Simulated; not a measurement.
**Single-point calculation of TiSi**

- system: TiSi (Fm-3m, 2 atoms in the cell)
- method: DFT HSE06, scalar-relativistic, plane waves, PAW, no spin polarisation (unnamed code)

It belongs to a series of runs on one base structure; here: volume × 1.000 of the coarse rest volume.

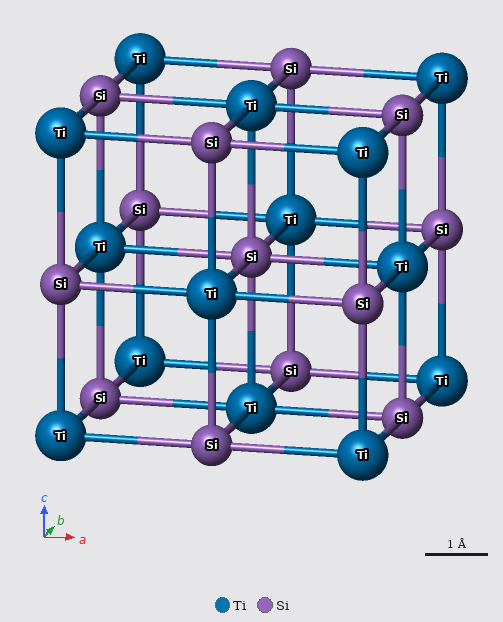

Fig. 1: The input geometry (ball-and-stick view of the cell 4 times as large as that of the calculation, set on its symmetry axes, seen slightly off an axis). An atom can appear more than once, as a periodic image. Near neighbours in the periodic cell (some may lie outside the picture): Ti has 6 Si at 2.53 Å; Si has 6 Ti at 2.53 Å.

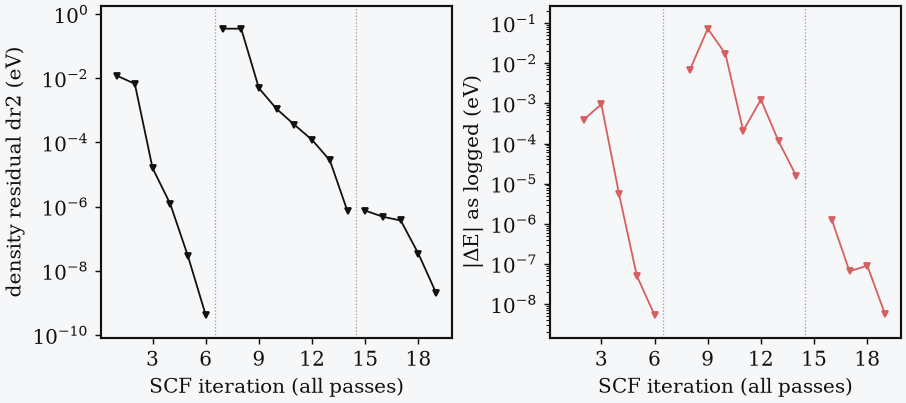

Fig. 2: Convergence of the self-consistent field: density residual dr2 and size of the energy change against the SCF iteration. The run starts with a semilocal functional; after that each stretch between dotted lines is one SCF of the hybrid functional between two exact rebuilds of the exchange operator by the outer loop. Early passes are stopped at a loose threshold. The passes take 6, 8 and 5 iterations.

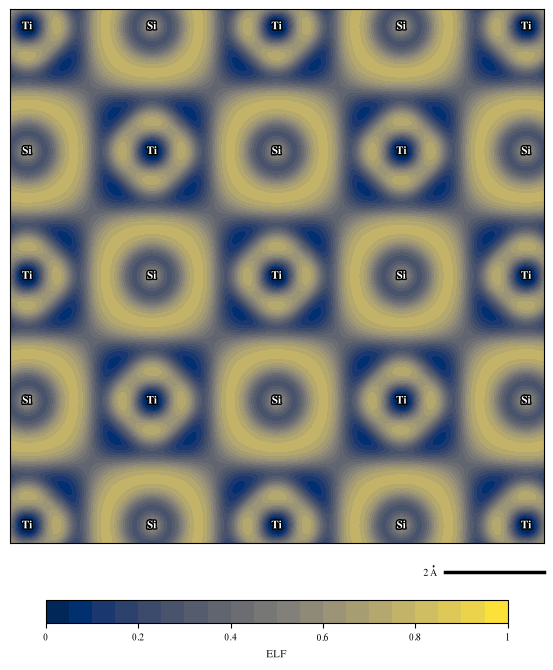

Fig. 3: Electron localisation function on the (100) plane of the conventional cell. Ti–Si (2.53 Å): the ELF is about 0.50 at the midpoint. The strong features right at Ti lie inside the PAW spheres (semicore, d or f shells) and say nothing about bonding. The plotted fields are those of the smooth pseudo-waves, so they aren't physical inside the PAW spheres.

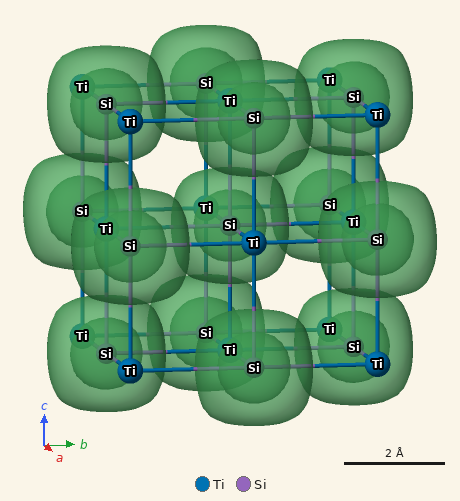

Fig. 4: Isosurface of the electron localisation function at 0.65 (green), seen slightly off an axis. Only the valence region is drawn (cores and ρ < 0.01 e/Å³ removed). Sticks mark near contacts. The outline is the cell set on symmetry axes. Profiles from the grid: Ti–Si (2.53 Å): the ELF is about 0.50 at the midpoint.

The input and output of the run follow.

Input
```yaml
crystal:
  lattice:
    - [0.0, 2.5314, 2.5314]
    - [2.5314, 0.0, 2.5314]
    - [2.5314, 2.5314, 0.0]
  atoms:
    - { symbol: Ti, position: [0.0, 0.0, 0.0] }
    - { symbol: Si, position: [0.5, 0.5, 0.5] }
basis:
  ecutwfc: 420
kpoints:
  mp_grid: { grid: [10, 10, 10] }
hamiltonian:
  xc: hse06
scf:
  occupations: { method: fermi_dirac, width: 0.15 }
output:
  forces: true
  stress: true
  eigenvalues: true
  write_density: true
  write_potential: true
  elf: true
  volumetric_format: npy
```

Run as:
```bash
dft run input.yaml --threads 4 --pin off --max-ram 12288MiB --backend cpu --events-out ev --progress --plain --runs-dir out
```

What the program printed
```
Warning: output.stress: scf.convergence.dr2_threshold = 1e-7 eV (the SCF's general default) is looser than the 2e-10 eV advised for a printed stress (1e-10 eV for each atom of the cell: 2). What an SCF threshold leaves in a stress goes as its square root, and in the free energy as the threshold itself, and one threshold admits the most on a small cell: of the crystals measured, under no hybrid functional and no lock of the moments, on runs that ended without the residual-converged pass, on stresses that held no estimate of that error, the worst erred by over 100 MPa in a component at 1e-7 eV an atom and by under 5 at 1e-10. Set scf.convergence.dr2_threshold to 2e-10 eV or tighter. The threshold is an SCF's pass mark: one that does not reach it within its budget of iterations ends unconverged, or closes short of it on a stop that the run arms, and scf.convergence.dr2_threshold's page says what that costs each kind of run
Warning: output.stress: scf.exx.energy_threshold = 1e-6 eV is looser than the 2e-8 eV advised for a stress under a hybrid functional (1e-8 eV for each atom of the cell: 2). Every SCF of the exchange loop can meet its threshold on dr2 while the loop round them stops early: no threshold on dr2 bounds what that leaves in the stress. Set scf.exx.energy_threshold to 2e-8 eV or tighter. The threshold is the loop's pass mark: a loop that does not reach it within its budget of cycles ends unconverged, and scf.exx.energy_threshold's page has the law
band count auto-derived: 13 (N_el = 16.0; filled up to band 8; 12 by the electrons, moments and atoms)
Engine: dft, x86_64-unknown-linux-gnu
Pseudopotentials: kind: paw
Pseudopotential: Ti, paw, valence charge 12, recommended cutoff 420 eV (normal), Ti.paw
Pseudopotential: Si, paw, valence charge 4, recommended cutoff 420 eV (normal), Si.paw
Functional definition: HSE06
  parameter a = 0.25
  parameter omega = 0.11/bohr
  exchange = pbe_x - a*pbe_x_sr(omega) + a*exact_x_sr(omega)
  correlation = pbe_c
Crystal: 2 atoms, lattice volume = 32.442 Å³
Basis set: ecut = 420 eV, 609 PW (Γ), exchange–correlation on 48×48×48 points (8 copies of the dense FFT grid, shifted against one another)
Bands: 13, of which v1, the nominal top of the filled ones, is band 8 counted from 1 (7 counted from 0)
Symmetry: 48 space group operations
Space group: Fm-3m (ITA 225), of the structure as read, at distance tolerance 3.2e-5 Å
k-points: 47 of 1000
Non-local potential: Ti, projectors of the file, l = 0: 3, l = 1: 2, l = 2: 3, l = 3: 1
Non-local potential: Si, projectors of the file, l = 0: 2, l = 1: 2, l = 2: 2
PAW form: soft (Blöchl's): semilocal exchange-correlation on the pseudo side does not see the compensation charge
PAW frozen core: Ti, regenerated for the run's functional, and the local potential with it (the file was generated under x = pbe(κ = 0.804, μ = 0.2195149727645171), c = pbe(β = 0.06672455060314922))
PAW frozen core: Si, regenerated for the run's functional, and the local potential with it (the file was generated under x = pbe(κ = 0.804, μ = 0.2195149727645171), c = pbe(β = 0.06672455060314922))
PAW one-centre angular grid: Ti, 590 points (default); XC on 64 Gauss nodes
PAW one-centre angular grid: Si, 110 points (default); XC on 64 Gauss nodes
Initial density: superposition of atomic densities (neutral atoms: chi_scale 0, normalization atom), corrected by the library's trained network
Initial wavefunctions: pseudopotential atomic-orbital guess
Functional: x = pbe(κ = 0.804, μ = 0.2195149727645171), c = pbe(β = 0.06672455060314922), warm-up for x = pbe(κ = 0.804, μ = 0.2195149727645171) + 0.25 (exact − pbe) at short range (hse, ω = 0.20786987370883472 Å⁻¹), c = pbe(β = 0.06672455060314922); HSE06 as pw.x's `hse` composes it (authors' and Libxc's form: `xc: wpbeh`)
SCF iter   1: F=—  HF=-3136.378498 eV  |F-HF|=—  |Δ(HF+E_count)|=         —  Δρ=6.37e-3  dr2=1.19e-2  ethr=1.77e-3  ⟨swp⟩=5.6  Hψ=2546  notcnv=0
preconditioner: auto → none  [metal: Δε(μ)=0.075 eV  Ē_g=6.333 eV  σ=0.150 eV  W_gap=0.12  n_scr=8 (ndim 8)  ℏωp=18.4 eV  f_vac=0.000  D(μ)=0.70/eV (n_scr^D=0)  sad-step TF]
SCF iter   2: F=—  HF=-3136.378106 eV  |F-HF|=—  |Δ(HF+E_count)|=   3.92e-4  Δρ=4.32e-3  dr2=6.68e-3  ethr=7.47e-5  ⟨swp⟩=2.1  Hψ=1066  notcnv=0  defer=2
iter 3 solved again at ethr=1.69e-7 eV; its pass at ethr=4.18e-5 eV (dr2=2.70e-5 eV) is discarded
SCF iter   3: F=—  HF=-3136.377153 eV  |F-HF|=—  |Δ(HF+E_count)|=   9.53e-4  Δρ=3.72e-4  dr2=1.59e-5  ethr=1.69e-7  ⟨swp⟩=4.2  Hψ=2813  notcnv=0
eigensolver tolerance schedule: the retry pair's looser diagonalisation over-reported the residual by 0.70 of it (diagonalisation noise at 0.71 of the residual, at the tolerance the schedule requests for it); recorded, not acted on — ethr = c·dr2/N_el stays at c = 1.0e-1
SCF iter   4: F=—  HF=-3136.377158 eV  |F-HF|=—  |Δ(HF+E_count)|=   5.44e-6  Δρ=5.01e-5  dr2=1.20e-6  ethr=9.93e-8  ⟨swp⟩=3.0  Hψ=1146  notcnv=0
SCF iter   5: F=—  HF=-3136.377158 eV  |F-HF|=—  |Δ(HF+E_count)|=   5.06e-8  Δρ=9.08e-6  dr2=2.81e-8  ethr=7.51e-9  ⟨swp⟩=3.7  Hψ=1274  notcnv=0
SCF iter   6: F=-3136.377158 eV  HF=-3136.377158 eV  |F-HF|=1.96e-11  |Δ(HF+E_count)|=   5.29e-9  Δρ=1.39e-6  dr2=4.14e-10  ethr=1.76e-10  ⟨swp⟩=4.3  Hψ=1409  notcnv=0
SCF 1 converged in 6 iterations: F = -3136.377158 eV  dr2 = 4.14e-10
  greatest PAW one-centre occupation: 0.999 electrons in one spin orbital (limit 2), on the Ti atom at site 0 (counted from 0), in its partial waves of l = 0
Initial density: handed on by an earlier stage of this run
Initial wavefunctions: those handed on with the density
Functional: x = pbe(κ = 0.804, μ = 0.2195149727645171) + 0.25 (exact − pbe) at short range (hse, ω = 0.20786987370883472 Å⁻¹), c = pbe(β = 0.06672455060314922); HSE06 as pw.x's `hse` composes it (authors' and Libxc's form: `xc: wpbeh`)
Exchange kernel: α = 0.2500, screened, ω = 0.2079 Å⁻¹, Wigner–Seitz truncation, v(0) = 1046.9322 eV·Å³, q-mesh 10×10×10, nearest image of the exchange supercell L = 35.80 Å, pair-density grid 15×15×15, without the augmentation charges, whose exchange is taken in its separable form by FFT convolution over the k-point mesh (sized by the pseudopotential files, 20×20×20 at the most), smooth part of the exact exchange by density-matrix convolution
Frozen-core exchange: fock
iter 1 solved again at ethr=1.55e-3 eV; its pass at ethr=1.00e-1 eV (dr2=2.48e-1 eV) is discarded
SCF iter   1: F=—  HF=-3136.357422 eV  |F-HF|=—  |Δ(HF+E_count)|=         —  Δρ=2.69e-2  dr2=3.49e-1  ethr=1.55e-3  ⟨swp⟩=4.1  Hψ=2915  notcnv=0
eigensolver tolerance schedule calibrated: the retry pair's looser diagonalisation under-reported the residual by θ = 0.22 (0.12/decade); ethr = c·dr2/N_el runs at the constant in force after the calibration composes with the one it found (an armed cap, an earlier calibration), c = 6.8e-2
preconditioner: auto → none  [metal: Δε(μ)=0.100 eV  Ē_g=7.812 eV  σ=0.150 eV  W_gap=0.17  n_scr=8 (ndim 8)  ℏωp=18.4 eV  f_vac=0.000  D(μ)=0.43/eV (n_scr^D=0)]
SCF iter   2: F=—  HF=-3136.350458 eV  |F-HF|=—  |Δ(HF+E_count)|=   6.96e-3  Δρ=2.73e-2  dr2=3.49e-1  ethr=1.35e-3  ⟨swp⟩=4.0  Hψ=2091  notcnv=0
SCF iter   3: F=—  HF=-3136.277710 eV  |F-HF|=—  |Δ(HF+E_count)|=   7.27e-2  Δρ=3.01e-3  dr2=4.88e-3  ethr=1.35e-3  ⟨swp⟩=4.0  Hψ=1619  notcnv=0
SCF iter   4: F=—  HF=-3136.294870 eV  |F-HF|=—  |Δ(HF+E_count)|=   1.72e-2  Δρ=1.94e-3  dr2=1.10e-3  ethr=6.08e-6  ⟨swp⟩=4.4  Hψ=1629  notcnv=0
SCF iter   5: F=—  HF=-3136.294662 eV  |F-HF|=—  |Δ(HF+E_count)|=   2.08e-4  Δρ=4.98e-4  dr2=3.55e-4  ethr=3.44e-6  ⟨swp⟩=3.0  Hψ=1162  notcnv=0
SCF iter   6: F=—  HF=-3136.295897 eV  |F-HF|=—  |Δ(HF+E_count)|=   1.24e-3  Δρ=7.43e-4  dr2=1.19e-4  ethr=1.34e-7  ⟨swp⟩=4.6  Hψ=1949  notcnv=0
SCF iter   7: F=—  HF=-3136.296010 eV  |F-HF|=—  |Δ(HF+E_count)|=   1.13e-4  Δρ=2.94e-4  dr2=2.77e-5  ethr=1.34e-7  ⟨swp⟩=3.6  Hψ=1248  notcnv=0
SCF iter   8: F=-3136.296025 eV  HF=-3136.296026 eV  |F-HF|=7.76e-7  |Δ(HF+E_count)|=   1.53e-5  Δρ=3.85e-5  dr2=7.05e-7  ethr=7.71e-8  ⟨swp⟩=4.1  Hψ=1455  notcnv=0
SCF 2 stopped early in 8 iterations: F = -3136.296025 eV  dr2 = 7.05e-7
hybrid outer 1: dexx = +2.463e-2 eV, tail = 4.62e-5 eV
Exchange kernel: α = 0.2500, screened, ω = 0.2079 Å⁻¹, Wigner–Seitz truncation, v(0) = 1046.9322 eV·Å³, q-mesh 10×10×10, nearest image of the exchange supercell L = 35.80 Å, pair-density grid 15×15×15, without the augmentation charges, whose exchange is taken in its separable form by FFT convolution over the k-point mesh (sized by the pseudopotential files, 20×20×20 at the most), smooth part of the exact exchange by density-matrix convolution
Frozen-core exchange: fock
SCF iter   1: F=—  HF=-3136.295585 eV  |F-HF|=—  |Δ(HF+E_count)|=         —  Δρ=6.77e-5  dr2=7.46e-7  ethr=1.44e-6  ⟨swp⟩=3.4  Hψ=1593  notcnv=0
preconditioner: auto → none  [metal: Δε(μ)=0.124 eV  Ē_g=7.603 eV  σ=0.150 eV  W_gap=0.20  n_scr=8 (ndim 8)  ℏωp=18.4 eV  f_vac=0.000  D(μ)=0.42/eV (n_scr^D=0)]
SCF iter   2: F=—  HF=-3136.295586 eV  |F-HF|=—  |Δ(HF+E_count)|=   1.25e-6  Δρ=3.97e-5  dr2=4.79e-7  ethr=3.87e-9  ⟨swp⟩=4.1  Hψ=1574  notcnv=0
SCF iter   3: F=—  HF=-3136.295586 eV  |F-HF|=—  |Δ(HF+E_count)|=   6.52e-8  Δρ=3.20e-5  dr2=3.68e-7  ethr=2.92e-9  ⟨swp⟩=3.3  Hψ=1281  notcnv=0
SCF iter   4: F=—  HF=-3136.295586 eV  |F-HF|=—  |Δ(HF+E_count)|=   9.06e-8  Δρ=8.35e-6  dr2=3.36e-8  ethr=2.18e-9  ⟨swp⟩=2.6  Hψ=1098  notcnv=0
SCF iter   5: F=-3136.295586 eV  HF=-3136.295586 eV  |F-HF|=1.41e-9  |Δ(HF+E_count)|=   5.60e-9  Δρ=2.11e-6  dr2=2.00e-9  ethr=1.99e-10  ⟨swp⟩=3.9  Hψ=1532  notcnv=0
SCF 3 converged in 5 iterations: F = -3136.295586 eV  dr2 = 2.00e-9
  Residual-converged pass: ⟨swp⟩=3.0  Hψ=1169  notcnv=0  max |occ|·‖R‖ = 2.4e-6 eV (tolerance 2.4e-6 eV)  dr2=2.08e-9  dr2_onsite=1.16e-10  max |Δocc| = 1.4e-11
hybrid outer 2: dexx = +1.082e-6 eV, tail = 2.19e-8 eV, Δε = 2.43e-3 eV (about 5.66e-5 eV left of the loop's levels)
hybrid SCF converged: 2 outer / 13 inner (+6 warm-up), last move |dexx| = 1.08e-6 eV, tail = 2.19e-8 eV
Stability not checked: this state was not tested for a lower state beside it, because the functional holds exact exchange (a hybrid, or Hartree-Fock), whose exchange loop this test does not read (fock_operator; see scf.lower_state_search)
Free energy (F): -3136.295586 eV
Frozen-core exchange: fock
Harris-Foulkes:  -3136.295586 eV  (|F-HF|=1.41e-9)
Internal energy: -3136.262470 eV  (E = F + TS)
E sigma→0 (E₀):  -3136.279028 eV
Entropy (-TS):   -0.033117 eV (-16.558 meV/atom)
Fermi energy:    11.473930 eV
--- Per-component energies (eV) ---
  E_band       = -193.018928
  E_kinetic    = 314.336521
  E_local      = -985.433659  (includes V_loc(G=0)·N_el)
  E_nonlocal   = 32.046036
  E_hartree    = 408.787662
  E_xc         = -124.973671
  E_vxc        = -137.299084  (∫ρ·V_xc dr)
  E_exx        = -45.102692  (= α·E_x^exact, valence–valence)
  E_paw        = -1543.696019  (= ΣΔE_a)
  E_vpaw       = -144.037492  (= ΣTr[D̂ρ^β])
  E_aug_tail   = 0.000119  (compensation charges beyond the density's cutoff)
  E_ewald      = -1191.995714
  E_core_change = -0.231054  (= ΣΔE_core)
  E_smearing   = -0.033117  (= −TS)
  E_closure    = 0.000002  (closes the sum)
  Σ components = -3136.295586   (vs F -3136.295586, Δ=-4.55e-13)
--- Forces (eV/Å), atoms counted from 1 ---
  atom   1  Ti    -0.00000000     0.00000000    -0.00000000
  atom   2  Si    -0.00000000     0.00000000    -0.00000000
  max |Σ_I F_I| component: 1.00e-30 eV/Å
--- Stress (GPa, compression-positive) ---
        0.125430      -0.000000      -0.000000
       -0.000000       0.125430      -0.000000
        0.000000      -0.000000       0.125430
  P = ⅓ Tr σ = 0.1254 GPa (1.254 kbar)
--- Band table (eV; the first three rows and the last of 47) ---
  k-point 0: bands = ["-50.2770", "-24.8972", "-24.8972", "-24.8972", "-0.4199", "11.5826", "11.5826", "11.7832", "11.7832", "11.7832", "15.0751", "15.0751", "15.0751"]
  k-point 1: bands = ["-50.2758", "-24.9100", "-24.8988", "-24.8988", "-0.2211", "11.1813", "11.1813", "11.2476", "11.9124", "11.9124", "14.8594", "15.6468", "15.6468"]
  k-point 2: bands = ["-50.2727", "-24.9434", "-24.9028", "-24.9028", "0.3613", "9.8594", "10.3894", "10.3894", "12.3582", "12.3582", "14.5665", "16.8233", "16.8233"]
  k-point 46: bands = ["-50.2603", "-24.9965", "-24.9730", "-24.9459", "3.4052", "7.4996", "8.1280", "9.0153", "13.6313", "13.8036", "14.3151", "14.5049", "15.0673"]
```

Results in brief

| quantity | value |
| --- | --- |
| outcome | converged |
| space group (tolerance 0.01 Å) | Fm-3m (225) |
| electrons treated | 16 |
| free energy | −3136.2956 eV |
| Fermi energy | 11.474 eV |
| gap on the k-point mesh | none (metallic) |
| pressure | 0.13 GPa |
| largest force (length of the vector) | under 0.001 eV/Å |
| hardware | 4 threads of Intel Xeon (Sapphire Rapids), 16 GiB of memory available, shared host |
| wall time | 31 s (CPU time 1.9 min) |
| peak memory | 3.5 GiB |

The program warns: the exchange loop's threshold is looser than advised for the stress; the SCF threshold is looser than advised for the printed stress.
